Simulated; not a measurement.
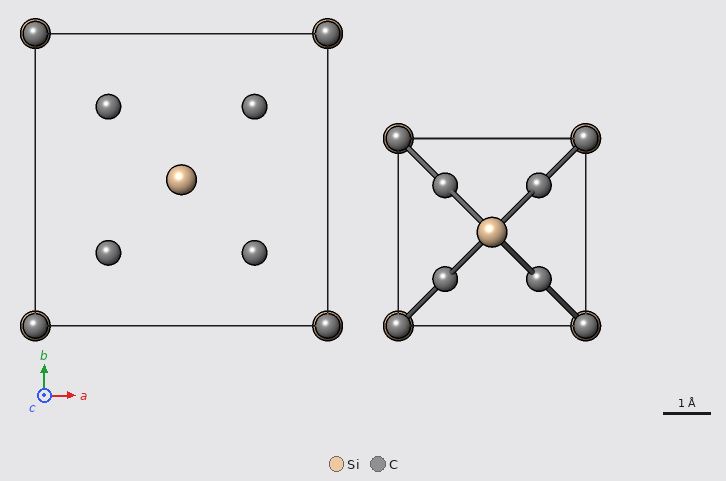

Two geometries of a crystal of SiC5 (a generated structure, set up in I4/mmm) (coarse preliminary run), drawn at one scale. One is the start of a relaxation, the other its converged end. The picture is a ball-and-stick view of the conventional cell (2 times the calculation's cell), seen along the c axis. Lengths and directions refer to the drawn axes.

All numbers below come from an electronic-structure code, DFT PBE, scalar-relativistic, plane waves, PAW. Set-up: plane-wave cutoff 420 eV; k-point mesh 4 × 4 × 4; occupations gaussian; smearing width 0.1 eV; collinear spin; cell and atoms relaxed; force threshold 0.04 eV/Å; at most 70 steps.

Q: Which one is relaxed?

A: The right one is the relaxed one. Over 11 accepted moves (13 points after the start) the energy falls by 16.175 eV per cell of the calculation. All forces vanish by symmetry, so only the cell relaxes. Pressure: −17.08 GPa at the start and 0.00 GPa at the end. The SCF was repeated twice at an unchanged geometry on a basis and grid sized afresh for the cell, which shifted the energy by 12.1 meV per cell of the calculation at most. The atoms keep their places relative to the cell (all moves are under 0.005 Å). The volume changes by −68.8 %, with a = b 6.345 → 4.067 Å (−35.9 %), c 7.258 → 5.513 Å (−24.0 %). Near-neighbour distances that change, for instance: C–C 3.172 → 2.034 Å, C–C 2.885 → 1.992 Å, C–Si 2.885 → 1.992 Å. New near contacts form: C–Si (2.89 → 1.99 Å). The space group stays I4/mmm (No. 139). The program noted that the starting moments weren't kept.

Cost: the PBE cell relaxation behind this (6 atoms in its input) took 1.7 min (wall time) on one thread of Intel Xeon at 2.7 GHz, with a peak memory of 0.45 GiB. Command: `dft run input.yaml --threads 1 --pin off --max-ram 2560MiB --backend cpu --events-out ev --progress --plain --runs-dir out`. The host was shared, so the time is rough. The program was a development build.
